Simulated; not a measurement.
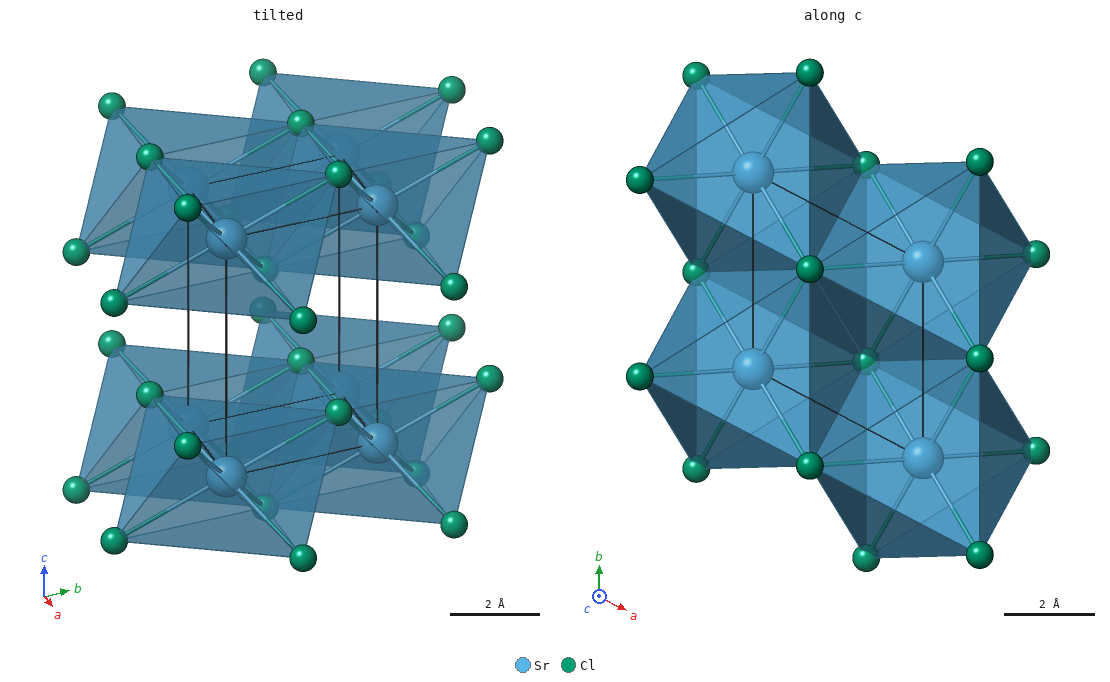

Crystal structure, polyhedral style, seen slightly off an axis and along the c axis. Thin lines show the conventional unit cell, with boundary atoms drawn in all their periodic places. Some neighbours outside the box are added.

SrCl₂, space group P-1 (No. 2), a = 4.306 Å, b = 4.409 Å, c = 5.596 Å, α = 90.00°, β = 90.00°, γ = 117.70°. Its origin is a structure type filled with these elements by a generator (whether the compound takes this form wasn't checked). The cell was then strained or its atoms displaced on purpose. It was run through an electronic-structure code as a DFT input.

This one geometry was computed with an electronic-structure code (DFT, plane waves, PAW) at three levels of theory: r2SCAN, PBE and HSE06.

Q: How does the band gap change with the level of theory?

A: PBE: a gap of 5.14 eV, direct; r2SCAN: a gap of 5.76 eV, direct; HSE06: a gap of 6.43 eV, direct.

Q: Collect the results in a table.

A:
| level | cutoff (eV) | k-mesh of the run's cell | gap (eV) | pressure (GPa) |
| --- | --- | --- | --- | --- |
| r2SCAN | 500 | 6×6×6 | 5.76 | 0.6 |
| PBE | 420 | 6×6×6 | 5.14 | 1.2 |
| HSE06 | 420 | 6×6×4 | 6.43 | 0.8 |

Gaps are taken on the k-mesh, the band path or extra points of each run.

Wall time of the runs with 3 atoms in the input: PBE single point, 3.1 s; r2SCAN single point, 8.2 s; HSE06 single point, 86 s. They ran on 4 threads (processor not recorded). Each time covers all that its run computed. The program was a development build.
